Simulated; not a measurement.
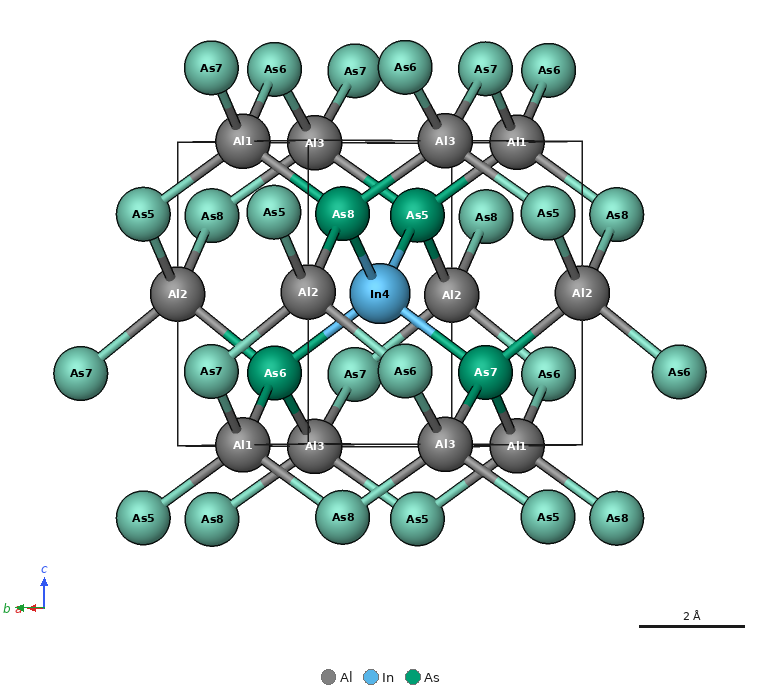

The input geometry (ball-and-stick view of the cell of the calculation, seen at an oblique angle; neighbours outside the cell are drawn fainter; atoms are numbered from 1 in the order of the input). An atom can appear more than once, as a periodic image.

## Al₃InAs₄: geometry relaxation

The run: geometry relaxation of Al₃InAs₄ (P-43m, 8 atoms in the cell). Method and program: DFT PBE, scalar-relativistic, plane waves, PAW, no spin polarisation.

The structure was made by a generator, so it may or may not be a known phase. Figures and captions count atoms from 1; the log counts them from 0 in places.

## Log
```
Engine: dft, x86_64-unknown-linux-gnu
Pseudopotentials: kind: paw
Pseudopotential: Al, paw, valence charge 3, recommended cutoff 420 eV (normal), Al.paw
Pseudopotential: In, paw, valence charge 13, recommended cutoff 420 eV (normal), In.paw
Pseudopotential: As, paw, valence charge 15, recommended cutoff 420 eV (normal), As.paw
Functional definition: PBE
  parameter kappa = 0.804
  parameter beta = 0.06672455060314922
  exchange = pbe_x(kappa = kappa, mu = beta*pi^2/3)
  correlation = pbe_c(beta = beta)
Crystal: 8 atoms, lattice volume = 198.715 Å³
Basis set: ecut = 420 eV, 3887 PW (Γ), exchange–correlation on 80×80×80 points (8 copies of the dense FFT grid, shifted against one another)
Bands: 50, of which v1, the nominal top of the filled ones, is band 41 counted from 1 (40 counted from 0)
Symmetry: 24 space group operations
Space group: P-43m (ITA 215), of the structure as read, at distance tolerance 5.8e-5 Å
k-points: 20 of 216 (time reversal used)
Non-local potential: Al, projectors of the file, l = 0: 2, l = 1: 2, l = 2: 1
Non-local potential: In, projectors of the file, l = 0: 2, l = 1: 2, l = 2: 2, l = 3: 2
Non-local potential: As, projectors of the file, l = 0: 2, l = 1: 2, l = 2: 3, l = 3: 1
PAW form: soft (Blöchl's): semilocal exchange-correlation on the pseudo side does not see the compensation charge
PAW one-centre angular grid: Al, 110 points (default); XC on 64 Gauss nodes
PAW one-centre angular grid: In, 590 points (default); XC on 64 Gauss nodes
PAW one-centre angular grid: As, 590 points (default); XC on 64 Gauss nodes
Initial density: superposition of atomic densities (neutral atoms: chi_scale 0, normalization atom), corrected by the library's trained network
Initial wavefunctions: pseudopotential atomic-orbital guess
Functional: x = pbe(κ = 0.804, μ = 0.2195149727645171), c = pbe(β = 0.06672455060314922)
SCF iter   1: F=—  HF=-26638.222767 eV  |F-HF|=—  |Δ(HF+E_count)|=         —  Δρ=1.96e-3  dr2=1.46e-2  ethr=1.77e-3  ⟨swp⟩=8.1  Hψ=4054  notcnv=0
preconditioner: auto → Resta (q_TF=auto, 2.354 Å⁻¹)  ε∞=3.6  [insulator: Δε(μ)=1.150 eV  Ē_g=10.512 eV  σ=0.020 eV  W_gap=1.00  n_scr=32 (ndim 8)  ℏωp=17.1 eV  f_vac=0.027  D(μ)=0.00/eV (n_scr^D=0)  ε∞_Penn≈3.6]
SCF iter   2: F=—  HF=-26638.217622 eV  |F-HF|=—  |Δ(HF+E_count)|=   5.14e-3  Δρ=1.01e-3  dr2=3.68e-3  ethr=1.78e-5  ⟨swp⟩=2.1  Hψ=1693  notcnv=0  defer=68
SCF iter   3: F=—  HF=-26638.217042 eV  |F-HF|=—  |Δ(HF+E_count)|=   5.80e-4  Δρ=3.71e-4  dr2=3.35e-4  ethr=4.49e-6  ⟨swp⟩=2.0  Hψ=1461  notcnv=0  defer=68
SCF iter   4: F=—  HF=-26638.217007 eV  |F-HF|=—  |Δ(HF+E_count)|=   3.47e-5  Δρ=1.36e-4  dr2=5.72e-5  ethr=4.08e-7  ⟨swp⟩=2.0  Hψ=1731  notcnv=0  defer=68
SCF iter   5: F=—  HF=-26638.217160 eV  |F-HF|=—  |Δ(HF+E_count)|=   1.53e-4  Δρ=4.76e-5  dr2=6.96e-6  ethr=6.97e-8  ⟨swp⟩=3.0  Hψ=1752  notcnv=0  defer=68
SCF iter   6: F=—  HF=-26638.217168 eV  |F-HF|=—  |Δ(HF+E_count)|=   7.22e-6  Δρ=1.93e-5  dr2=7.88e-7  ethr=8.49e-9  ⟨swp⟩=2.0  Hψ=1752  notcnv=0  defer=68
SCF iter   7: F=-26638.217169 eV  HF=-26638.217169 eV  |F-HF|=6.03e-8  |Δ(HF+E_count)|=   9.89e-7  Δρ=3.44e-6  dr2=1.97e-8  ethr=1.22e-10  ⟨swp⟩=11.3  Hψ=7010  notcnv=0
SCF 1 converged in 7 iterations: F = -26638.217169 eV  dr2 = 1.97e-8
  greatest PAW one-centre occupation: 0.999 electrons in one spin orbital (limit 2), on the As atom at site 7 (counted from 0), in its partial waves of l = 2
relax step   1: F+E_penalty+E_count = -26638.21716859 eV  Δ(F+E_penalty+E_count) = +0.000e0 eV  max|allowed force component| = 6.420e-3 eV/Å  Δτ_max = 0.0000 Å  P = +0.019 GPa  Ω = 198.715 Å³  (7 SCF iters, dr2 threshold 1.00e-7 eV, accepted)
Initial density: handed on by an earlier stage of this run
Initial wavefunctions: pseudopotential atomic-orbital guess (no wavefunctions were taken with the density)
iter 1 solved again at ethr=2.17e-7 eV; its pass at ethr=3.10e-3 eV (dr2=1.78e-4 eV) is discarded
SCF iter   1: F=—  HF=-26638.217052 eV  |F-HF|=—  |Δ(HF+E_count)|=         —  Δρ=3.39e-6  dr2=1.80e-8  ethr=2.17e-7  ⟨swp⟩=3.0  Hψ=6315  notcnv=0
eigensolver tolerance schedule: the retry pair's looser diagonalisation over-reported the residual by 9922.58 of it (diagonalisation noise at 2.28 of the residual, at the tolerance the schedule requests for it); recorded, not acted on — ethr = c·dr2/N_el stays at c = 1.0e-1
preconditioner: auto → Resta (q_TF=auto, 2.354 Å⁻¹)  ε∞=3.6  [insulator: Δε(μ)=1.158 eV  Ē_g=10.515 eV  σ=0.020 eV  W_gap=1.00  n_scr=32 (ndim 8)  ℏωp=17.1 eV  f_vac=0.022  D(μ)=0.00/eV (n_scr^D=0)  ε∞_Penn≈3.6]
SCF iter   2: F=—  HF=-26638.217169 eV  |F-HF|=—  |Δ(HF+E_count)|=   1.16e-4  Δρ=2.35e-6  dr2=1.01e-8  ethr=2.19e-11  ⟨swp⟩=3.0  Hψ=2225  notcnv=0
SCF iter   3: F=—  HF=-26638.217169 eV  |F-HF|=—  |Δ(HF+E_count)|=   2.62e-8  Δρ=1.28e-6  dr2=3.50e-9  ethr=1.23e-11  ⟨swp⟩=2.0  Hψ=1308  notcnv=0
SCF iter   4: F=—  HF=-26638.217169 eV  |F-HF|=—  |Δ(HF+E_count)|=   1.44e-8  Δρ=2.24e-7  dr2=1.55e-10  ethr=4.27e-12  ⟨swp⟩=2.0  Hψ=1320  notcnv=0
SCF iter   5: F=-26638.217169 eV  HF=-26638.217169 eV  |F-HF|=1.46e-11  |Δ(HF+E_count)|=  1.35e-10  Δρ=8.89e-8  dr2=2.13e-11  ethr=1.00e-12  ⟨swp⟩=6.5  Hψ=4347  notcnv=0
SCF 2 converged in 5 iterations: F = -26638.217169 eV  dr2 = 2.13e-11
relax step   2: F+E_penalty+E_count = -26638.21716861 eV  Δ(F+E_penalty+E_count) = -2.038e-8 eV  max|allowed force component| = 6.428e-3 eV/Å  Δτ_max = 0.0000 Å  P = +0.019 GPa  Ω = 198.715 Å³  stress off target by 1.91e-2 GPa  SCF on the basis re-selected at this cell (its energy is not comparable with the rows above)  (5 SCF iters)
```

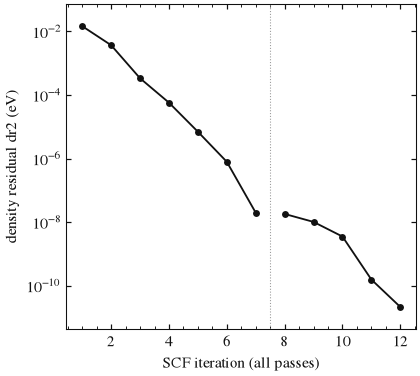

Convergence of the self-consistent field: density residual dr2 against the SCF iteration. The dotted lines part the SCF passes of the relaxation: geometry steps, rejected trials and re-solves on a re-selected basis. The passes take 7 and 5 iterations.

```
basis re-selected at this cell: Δ(F+E_penalty+E_count) = -2.038e-8 eV, ΔP = +0.000 GPa vs the last step (what re-selecting the basis moved, of the pressure what is left beyond the Pulay correction that the steps carried, after the strain that the cell walked since its last selection, with what the two solves' SCF thresholds leave and, on support functions, any second-order correction that the steps lacked; it is no measure of the basis error at this ecutwfc). This SCF's stress stands 1.91e-2 GPa from its target on what of the cell is left free (relax.cell.stress_tol is 5.00e-2 GPa) and its largest allowed force component is 6.43e-3 eV/Å (relax.f_tol is 1.00e-2 eV/Å): within both
SCF converged after 5 iterations
Free energy (F): -26638.217169 eV
Harris-Foulkes:  -26638.217169 eV  (|F-HF|=1.46e-11)
Internal energy: -26638.217169 eV  (E = F + TS)
E sigma→0 (E₀):  -26638.217169 eV
Fermi energy:    6.910183 eV
--- Per-component energies (eV) ---
  E_band       = -1146.216612
  E_kinetic    = 722.797309
  E_local      = -9904.068477  (includes V_loc(G=0)·N_el)
  E_nonlocal   = -2283.628163
  E_hartree    = 5104.864632
  E_xc         = -649.790366
  E_vxc        = -501.271814  (∫ρ·V_xc dr)
  E_paw        = -12899.849401  (= ΣΔE_a)
  E_vpaw       = 610.225091  (= ΣTr[D̂ρ^β])
  E_aug_tail   = 0.000053  (compensation charges beyond the density's cutoff)
  E_ewald      = -6728.542756
  E_smearing   = -0.000000  (= −TS)
  E_closure    = -0.000000  (closes the sum)
  Σ components = -26638.217169   (vs F -26638.217169, Δ=0.00e0)
--- Forces (eV/Å), atoms counted from 1 ---
  atom   1  Al     0.00000000    -0.00000000    -0.00000000
  atom   2  Al     0.00000000    -0.00000000    -0.00000000
  atom   3  Al     0.00000000     0.00000000     0.00000000
  atom   4  In     0.00000000     0.00000000    -0.00000000
  atom   5  As     0.00642771    -0.00642771     0.00642771
  atom   6  As     0.00642771     0.00642771    -0.00642771
  atom   7  As    -0.00642771    -0.00642771    -0.00642771
  atom   8  As    -0.00642771     0.00642771     0.00642771
  max |Σ_I F_I| component: 3.18e-16 eV/Å
--- Stress (GPa, compression-positive) ---
        0.019055       0.000000       0.000000
        0.000000       0.019055       0.000000
        0.000000      -0.000000       0.019055
  P = ⅓ Tr σ = 0.0191 GPa (0.191 kbar)
--- Band table (eV; the first three rows and the last of 20) ---
  k-point 0: bands = ["-28.1783", "-28.1770", "-28.1770", "-28.1770", "-28.1686", "-28.1686", "-28.1680", "-28.1680", "-28.1680", "-28.1670", "-28.1670", "-28.1670", "-28.1551", "-28.1551", "-28.1550", "-28.1550", "-28.1550", "-28.1541", "-28.1541", "-28.1541", "-7.6551", "-7.6551", "-7.6551", "-7.5350", "-7.5350", "-5.2846", "-3.4381", "-3.4381", "-3.4381", "0.9371", "0.9959", "0.9959", "4.1684", "4.1684", "4.1684", "4.2971", "4.2971", "4.2971", "6.3308", "6.3308", "6.3308", "7.4892", "7.9691", "7.9691", "7.9691", "8.0163", "8.8685", "8.8685", "10.5290", "10.5290"]
  k-point 1: bands = ["-28.1782", "-28.1771", "-28.1770", "-28.1770", "-28.1685", "-28.1685", "-28.1680", "-28.1680", "-28.1680", "-28.1671", "-28.1670", "-28.1670", "-28.1551", "-28.1550", "-28.1549", "-28.1549", "-28.1549", "-28.1541", "-28.1541", "-28.1541", "-7.6563", "-7.6558", "-7.6558", "-7.5349", "-7.5345", "-5.1967", "-3.6292", "-3.4300", "-3.4300", "1.0173", "1.0422", "1.2765", "3.9801", "4.0173", "4.0346", "4.0346", "4.3497", "4.3497", "5.4645", "6.1348", "6.1348", "7.9751", "8.3772", "8.3879", "8.3879", "8.4918", "9.1881", "9.3051", "10.2160", "10.9022"]
  k-point 2: bands = ["-28.1780", "-28.1773", "-28.1770", "-28.1770", "-28.1684", "-28.1683", "-28.1681", "-28.1679", "-28.1679", "-28.1673", "-28.1671", "-28.1671", "-28.1551", "-28.1549", "-28.1548", "-28.1548", "-28.1548", "-28.1543", "-28.1542", "-28.1542", "-7.6585", "-7.6570", "-7.6570", "-7.5348", "-7.5335", "-4.9412", "-4.0664", "-3.4136", "-3.4136", "1.1460", "1.1678", "2.0239", "3.5151", "3.6331", "3.7557", "3.7557", "4.2802", "4.6095", "4.6095", "5.6565", "5.6565", "8.3250", "9.0429", "9.4754", "9.4902", "9.4902", "9.5875", "10.2900", "10.4108", "11.8094"]
  k-point 19: bands = ["-28.1776", "-28.1773", "-28.1773", "-28.1773", "-28.1683", "-28.1683", "-28.1681", "-28.1681", "-28.1681", "-28.1671", "-28.1671", "-28.1671", "-28.1551", "-28.1551", "-28.1551", "-28.1546", "-28.1546", "-28.1546", "-28.1541", "-28.1541", "-7.6636", "-7.6636", "-7.6636", "-7.5315", "-7.5315", "-4.0547", "-3.9080", "-3.9080", "-3.9080", "0.7655", "0.9874", "0.9874", "0.9874", "5.2776", "5.2776", "5.3793", "5.3793", "5.3793", "5.8256", "5.8256", "5.8256", "7.7663", "8.1215", "8.1215", "8.1215", "10.7238", "10.7238", "10.7238", "11.0664", "11.0664"]
--- Relaxed structure (1 steps of the walk, 1 accepted, 1 SCFs on fresh bases) ---
  F+E_penalty+E_count = -26638.21716861 eV   max|allowed force component| = 6.428e-3 eV/Å   (the final SCF, on the basis selected at the relaxed cell)
  cell:  # Å, volume = 198.7153 Å³
    - [5.8354873, 0.0, 0.0]
    - [0.0, 5.8354873, 0.0]
    - [0.0, 0.0, 5.8354873]
  atoms:
    - { symbol: Al, position: [0.49999999999999994, 0.0, 0.0] }
    - { symbol: Al, position: [0.0, 0.0, 0.49999999999999994] }
    - { symbol: Al, position: [0.0, 0.49999999999999994, 0.0] }
    - { symbol: In, position: [0.49999999999999994, 0.49999999999999994, 0.49999999999999994] }
    - { symbol: As, position: [0.760631, 0.23936899999999997, 0.760631] }
    - { symbol: As, position: [0.760631, 0.760631, 0.23936899999999997] }
    - { symbol: As, position: [0.23936899999999997, 0.23936899999999997, 0.23936899999999997] }
    - { symbol: As, position: [0.23936899999999997, 0.760631, 0.760631] }
```

## Trajectory as extended XYZ (Å, eV, eV/Å), 2 frames, from step=1 to step=2
```
8
Lattice="5.8355 0.0000 0.0000 0.0000 5.8355 0.0000 0.0000 0.0000 5.8355" Properties=species:S:1:pos:R:3:forces:R:3 step=1 energy=-26638.21717 pressure_GPa=0.02
Al    2.9177    0.0000    0.0000    0.0000   0.0000   0.0000
Al    0.0000    0.0000    2.9177    0.0000   0.0000   0.0000
Al    0.0000    2.9177    0.0000    0.0000   0.0000   0.0000
In    2.9177    2.9177    2.9177    0.0000   0.0000   0.0000
As    4.4387    1.3968    4.4387    0.0064  -0.0064   0.0064
As    4.4387    4.4387    1.3968    0.0064   0.0064  -0.0064
As    1.3968    1.3968    1.3968   -0.0064  -0.0064  -0.0064
As    1.3968    4.4387    4.4387   -0.0064   0.0064   0.0064
8
Lattice="5.8355 0.0000 0.0000 0.0000 5.8355 0.0000 0.0000 0.0000 5.8355" Properties=species:S:1:pos:R:3:forces:R:3 step=2 energy=-26638.21717 pressure_GPa=0.02
Al    2.9177    0.0000    0.0000    0.0000   0.0000   0.0000
Al    0.0000    0.0000    2.9177    0.0000   0.0000   0.0000
Al    0.0000    2.9177    0.0000    0.0000   0.0000   0.0000
In    2.9177    2.9177    2.9177    0.0000   0.0000   0.0000
As    4.4387    1.3968    4.4387    0.0064  -0.0064   0.0064
As    4.4387    4.4387    1.3968    0.0064   0.0064  -0.0064
As    1.3968    1.3968    1.3968   -0.0064  -0.0064  -0.0064
As    1.3968    4.4387    4.4387   -0.0064   0.0064   0.0064
```

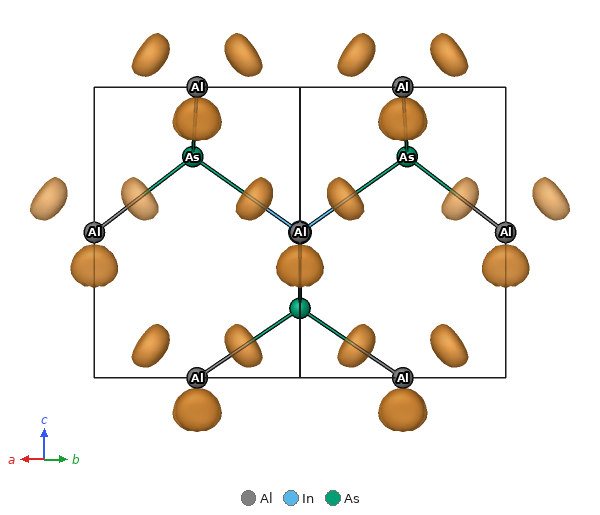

Isosurface of the electron localisation function at 0.85 (orange), seen along [110]. Only the valence region is drawn (cores and ρ < 0.01 e/Å³ removed). Sticks mark near contacts. The outline is the cell set on symmetry axes. Values along some short contacts: Al–As (2.49 Å): the ELF peaks at about 0.90 between the atoms, which marks a shared electron pair. In–As (2.63 Å): the ELF is about 0.55 at the midpoint. The fields are those of the smooth PAW valence density.

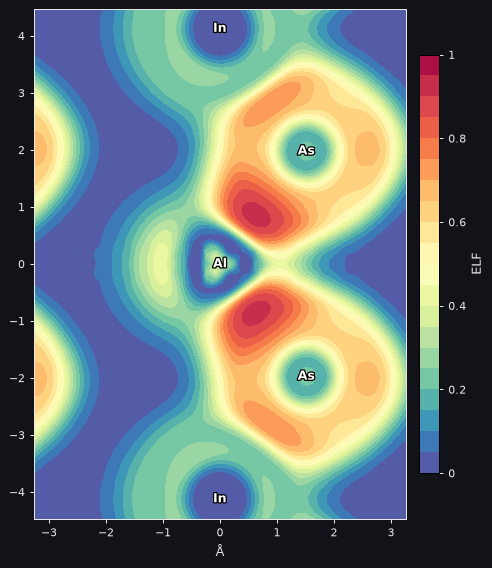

ELF on the (101) plane of the conventional cell. In–As (2.63 Å): the ELF is about 0.55 at the midpoint.

The run was set up as follows.

## Input
```yaml
crystal:
  lattice:
    - [5.8354873, 0.0, 0.0]
    - [0.0, 5.8354873, 0.0]
    - [0.0, 0.0, 5.8354873]
  atoms:
    - { symbol: Al, position: [0.5, 0.0, 0.0] }
    - { symbol: Al, position: [0.0, 0.0, 0.5] }
    - { symbol: Al, position: [0.0, 0.5, 0.0] }
    - { symbol: In, position: [0.5, 0.5, 0.5] }
    - { symbol: As, position: [0.760631, 0.239369, 0.760631] }
    - { symbol: As, position: [0.760631, 0.760631, 0.239369] }
    - { symbol: As, position: [0.239369, 0.239369, 0.239369] }
    - { symbol: As, position: [0.239369, 0.760631, 0.760631] }
basis:
  ecutwfc: 420
kpoints:
  mp_grid: { grid: [6, 6, 6] }
hamiltonian:
  xc: pbe
scf:
  occupations: { method: gaussian, width: 0.02 }
output:
  forces: true
  stress: true
  eigenvalues: true
  write_density: true
  write_potential: true
  elf: true
  volumetric_format: npy
relax:
  adjacent_minimum: "off"
  f_tol: 0.01
  max_steps: 80
  cell: { stress_tol: 0.05 }
```

Launch command:
```bash
dft run input.yaml --threads 4 --pin off --max-ram 8192MiB --backend cpu --events-out ev --progress --plain --runs-dir out
```

## Results in brief

| quantity | value |
| --- | --- |
| outcome | converged |
| space group (tolerance 0.01 Å) | P-43m (215) |
| electrons treated | 82 |
| free energy | −26638.2172 eV |
| Fermi energy | 6.910 eV |
| gap on the k-point mesh | 1.16 eV |
| pressure | 0.02 GPa |
| final volume | 198.72 Å³ |
| largest force (length of the vector) at the end | 0.011 eV/Å |
| final cell | a = 5.835 Å, b = 5.835 Å, c = 5.835 Å, α = 90.00°, β = 90.00°, γ = 90.00° |
| hardware | 4 threads of Intel Xeon @ 2.90GHz (Ice Lake), 192 GiB of memory available, shared host |
| wall time | 10 s (CPU time 37 s) |
| peak memory | 0.65 GiB |
